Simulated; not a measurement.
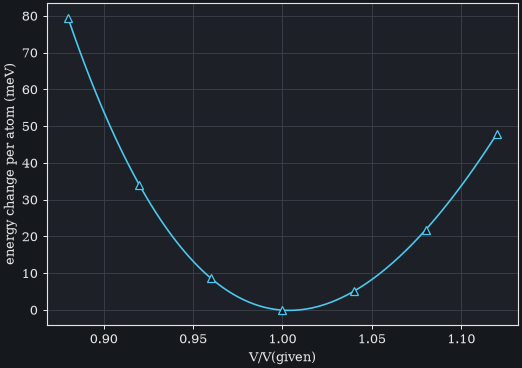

Plotted: energy change per atom against V/V(given) for P, space group P6_3/mmc (No. 194).

The given structure:
```cif
data_structure
_symmetry_space_group_name_H-M 'P 1'
_symmetry_Int_Tables_number 1
_cell_length_a 3.2852
_cell_length_b 3.2852
_cell_length_c 3.2293
_cell_angle_alpha 90.000
_cell_angle_beta 90.000
_cell_angle_gamma 120.000
_cell_volume 30.18
loop_
_atom_site_label
_atom_site_type_symbol
_atom_site_fract_x
_atom_site_fract_y
_atom_site_fract_z
_atom_site_occupancy
P1 P 0.33333 0.66667 0.25000 1
P2 P 0.66667 0.33333 0.75000 1
```

Calculation: plane-wave DFT, scalar-relativistic PAW made under PBE with cores redone for the functional, no dispersion; the given relaxed cell is scaled uniformly, energy at zero smearing counts from the unscaled cell, pressure at the given Fermi-Dirac smearing is positive in compression. Level: PBE, no spin polarisation.

- wave cutoff: 420 eV
- smearing width: 0.1 eV
- k mesh: 18×18×16

V(given) is 15.09 Å³/atom.

From this curve and the settings, what does the calculation give for the pressure at the same points?

The pressure falls from 15.34 GPa at V/V(given) 0.88 to −8.06 GPa at 1.12, and changes sign near 1.00.

```json
{"V/V(given)": "0.88", "pressure (GPa)": "15.34"}
{"V/V(given)": "0.92", "pressure (GPa)": "9.30"}
{"V/V(given)": "0.96", "pressure (GPa)": "4.41"}
{"V/V(given)": "1.00", "pressure (GPa)": "0.38"}
{"V/V(given)": "1.04", "pressure (GPa)": "-2.96"}
{"V/V(given)": "1.08", "pressure (GPa)": "-5.75"}
{"V/V(given)": "1.12", "pressure (GPa)": "-8.06"}
```

Time and hardware: 7 timed runs behind this (PBE equation of state; inputs of 2 atoms) took 8.6 to 9.4 s of wall time each (median 8.9 s), on one thread (processor not recorded). The program was a development build.
